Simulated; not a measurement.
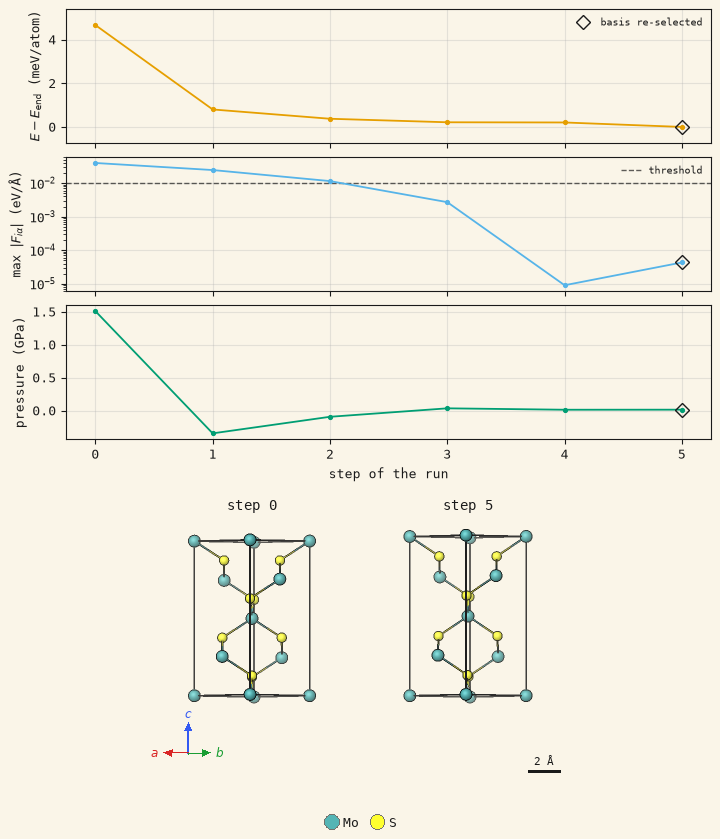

First and last geometry of a relaxation of crystalline MoS$_{2}$ (built on the SiO2-122 type type), with the history of the run. The picture is a ball-and-stick view of the conventional cell (2 times the calculation's cell), seen from a free direction. Lengths and directions refer to the drawn axes.

Computed with DFT, r2SCAN+rVV10, plane waves, PAW. Set-up: plane-wave cutoff 500 eV; k-point mesh 6 × 6 × 6; occupations fermi dirac; smearing width 0.03 eV; no spin polarisation; cell and atoms relaxed; force threshold 0.01 eV/Å; at most 120 steps.

Read the history and describe the run.

Answer. It converged. Over 4 accepted moves (5 points after the start) the energy falls by 4.7 meV per atom. The largest force component goes from 0.04 to under 0.0001 eV/Å. The pressure goes from 1.51 to 0.01 GPa. At 1 point the geometry stayed and the basis and grid were re-selected for the new cell (energy shift of 0.2 meV per atom at most each time). The largest moves relative to the cell, 0.047 Å, are those of S atoms. Mo stays in place. Cell: a = b 5.167 → 5.212 Å (+0.9 %), c 9.797 → 10.090 Å (+3.0 %). Volume +4.8 %. Among the contacts that change: Mo–S 2.250 → 2.255 Å. Among the angles between lasting bonds that change: Mo–S–Mo 104.6° → 107.0°, S–Mo–S 114.0° → 112.0°. The space group stays I-42d (No. 122).

The r2SCAN+rVV10 relaxation behind this (6 atoms in its input) took 1.8 min (wall time) on 2 threads of AMD EPYC 7R13 (Zen 3), with a peak memory of 1.2 GiB. The command was `dft run input.yaml --threads 2 --pin off --max-ram 29491MiB --backend cpu --events-out ev --progress --plain --runs-dir out`. The host was shared, and the program was a development build.
